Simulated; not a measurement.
System: Mo.

How it was computed, with an electronic-structure code: a formula put on the sites of a structure type, uncorrected energy per atom over the elements' standard states (H N O F Cl as gases), plane-wave PAW DFT, cell and atoms relaxed at 0 K and 0 GPa, spin start parallel or as listed, metals to 4 meV/atom. Level: PBE, no spin polarisation.

| setting | value |
| --- | --- |
| wave cutoff | 420 eV |

The names give the starting types; a cell can relax into another structure.

Predict the energy above the element's standard state of each starting structure type. The cases: grey arsenic (A7); hcp; O type; fcc; C type; simple cubic; alpha-mercury type; indium (bct); diamond type; beta-tin type.

The same space group, volume and energy are reached by alpha-mercury type and grey arsenic (A7) (No. 166). The lowest is O type, at 0.002 eV/atom; the next, indium (bct), is 0.330 eV/atom higher.

| starting structure type | energy above the element's standard state (eV/atom) | volume per atom (Å³) | final space group number |
| --- | --- | --- | --- |
| grey arsenic (A7) | 0.369 | 16.22 | 166 |
| hcp | 0.440 | 16.12 | 194 |
| O type | 0.002 | 15.79 | 229 |
| fcc | 0.425 | 16.03 | 225 |
| C type | 0.599 | 16.27 | 166 |
| simple cubic | 1.157 | 17.66 | 221 |
| alpha-mercury type | 0.369 | 16.22 | 166 |
| indium (bct) | 0.332 | 16.14 | 139 |
| diamond type | 2.236 | 22.99 | 227 |
| beta-tin type | 0.836 | 16.89 | 141 |

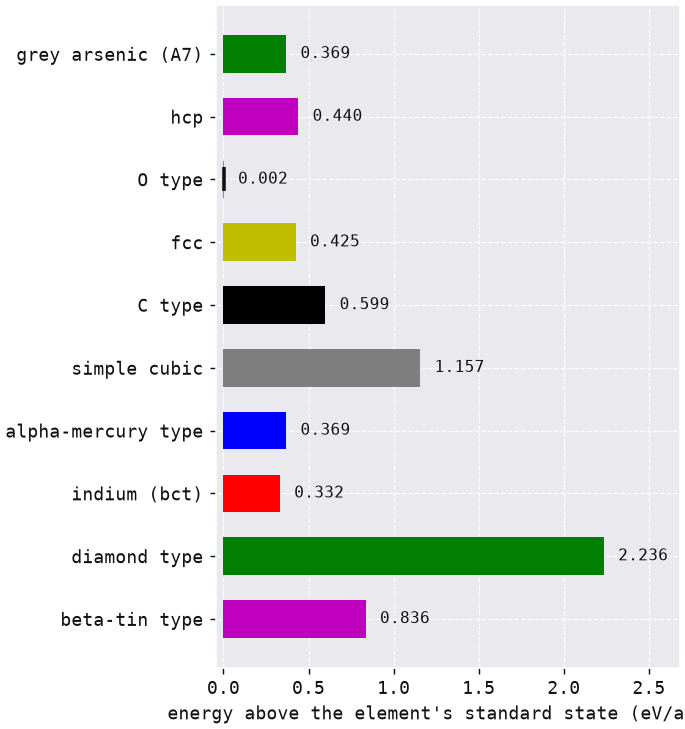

Time and hardware: 10 timed runs behind this (PBE cell relaxation) took 2.9 s to 3.5 min of wall time each (median 22 s), on 1 to 4 threads (processor not recorded). The program was a development build.
